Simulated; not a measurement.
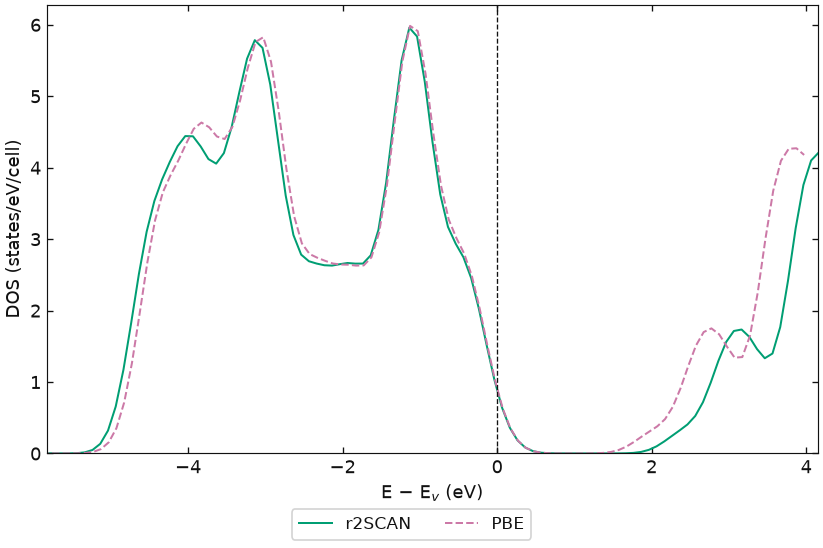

Total densities of states of cubic perovskite-type SrTiO3, space group Pm-3m, 5 atoms in the cell, relaxed with r2SCAN, then under −1 % hydrostatic strain (cubic a = 3.868 Å), by two methods on the same cell. The DOS curves are built from the levels of the k mesh with Gaussians 0.55 eV wide, which also blur the band edges; ripples of that width can come from the mesh. Each is counted from its own valence-band top.

How do the methods compare?

r2SCAN gives a gap of 2.33 eV and PBE gives a gap of 1.94 eV.

Settings. r2SCAN: built-in PAW set, no spin polarisation, no spin-orbit coupling, 6×6×6 k mesh, 500 eV cutoff, fixed occupations. PBE: built-in PAW set, no spin polarisation, no spin-orbit coupling, 6×6×6 k mesh, 420 eV cutoff, Fermi-Dirac smearing of 0.02 eV.

Gaps are the smallest over all k points computed. The cell is at 6 GPa in r2SCAN and 10 GPa in PBE. LDA, GGA and most meta-GGA functionals understate gaps. The cell was built by a generator and needn't be a form met in nature. r2SCAN: the PAW data sets were made with another functional.

Wall-clock times with 5 atoms in the input: PBE single point, 1.1 s; r2SCAN single point, 2.4 s. They ran on 2 threads of AMD EPYC 7R13 (Zen 3). The times give a sense of scale, and aren't a controlled comparison. The hosts were shared, and the program was a development build.
